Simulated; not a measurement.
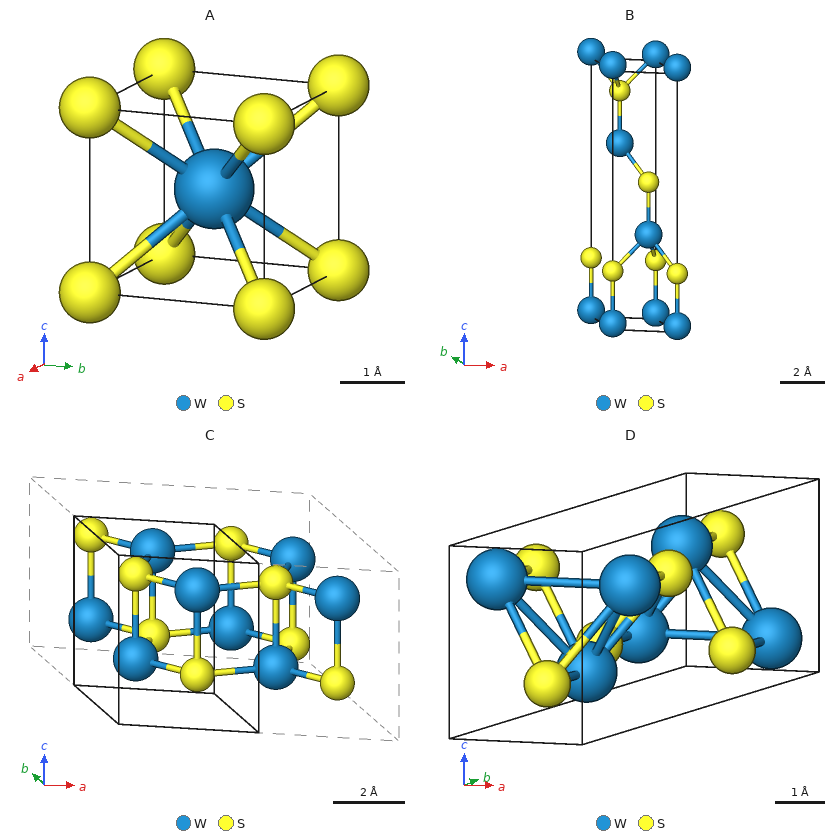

Four structures of WS, each relaxed to rest (conventional cells in solid outline, small ones repeated, each panel with its own scale). Method: DFT PBE, scalar-relativistic, plane waves, PAW, without spin polarisation.

> Name the structure in each panel.

A: caesium chloride (CsCl, B2) type, Pm-3m; B: 6 atoms a cell on a rhombohedral (trigonal R) lattice, R3m; C: 4 atoms a cell on a primitive hexagonal lattice, P6_3/mmc; D: 8 atoms a cell on a base-centred orthorhombic lattice, Cmcm.

> Rank them by energy, lowest first.

B, then D (+394 meV/atom), A (+434 meV/atom) and C (+805 meV/atom), energies at zero smearing.

> Collect the results in a table.

| panel | structure | E − E(lowest) (meV/atom) | volume (Å³/atom) | gap (eV) |
| --- | --- | --- | --- | --- |
| B | R3m | 0 | 16.1 | metal |
| D | Cmcm | 394 | 20.2 | metal |
| A | Pm-3m | 434 | 13.6 | metal |
| C | P6_3/mmc | 805 | 17.6 | metal |

Some of these may be structure types tried for this composition rather than known phases, and the most stable form need not be among them. Gaps are taken on the k-mesh, the band path or extra points of each run.

Timing: 4 timed runs behind this (PBE cell relaxation; inputs of 2 to 4 atoms) took 16 s to 4.4 min of wall time each, on one thread of Intel Xeon Platinum 8259CL (Skylake/Cascade Lake) or Intel Xeon Platinum 8488C (Sapphire Rapids). The hosts were shared, and the program was a development build.
